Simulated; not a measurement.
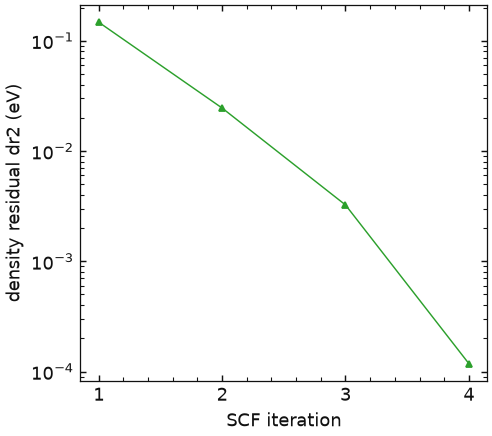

The plot shows the SCF iterations of a calculation: density residual dr2. The starting density is a sum of atomic densities corrected by a trained network.

SiO2 (3 atoms in the cell), run with an electronic-structure code.

```
crystal:
  lattice:
    - [-1.189297056, 1.189297056, 4.9046762311]
    - [1.189297056, -1.189297056, 4.9046762311]
    - [1.189297056, 1.189297056, -4.9046762311]
  atoms:
    - { symbol: Si, position: [0.0, 0.0, 0.0] }
    - { symbol: O, position: [0.6092612562, 0.6092612562, 0.0] }
    - { symbol: O, position: [0.3907387438, 0.3907387438, 0.0] }
  symmetry: { detect: false }
basis:
  ecutwfc: 500
kpoints:
  mp_grid: { grid: [20, 20, 20] }
hamiltonian:
  xc: r2scan
scf:
  occupations: { method: tetrahedron }
output:
  forces: true
  eigenvalues: true
  stress: true
```

Launched with:
```bash
dft run input.yaml --threads 1 --pin off --max-ram 3072MiB --backend cpu --events-out ev --progress --plain --runs-dir out
```

**Did the calculation converge?**

It did not finish: the time limit cut it off after 4 iterations. The residual is still falling at the last step (down to 1.2 × 10⁻⁴).

Timing: the run behind this (3 atoms in its input) was stopped at its time limit after 95 s of wall time on one thread of Intel Xeon Platinum 8488C (Sapphire Rapids), with a peak memory of 2.2 GiB. The host was shared, and the program was a development build.
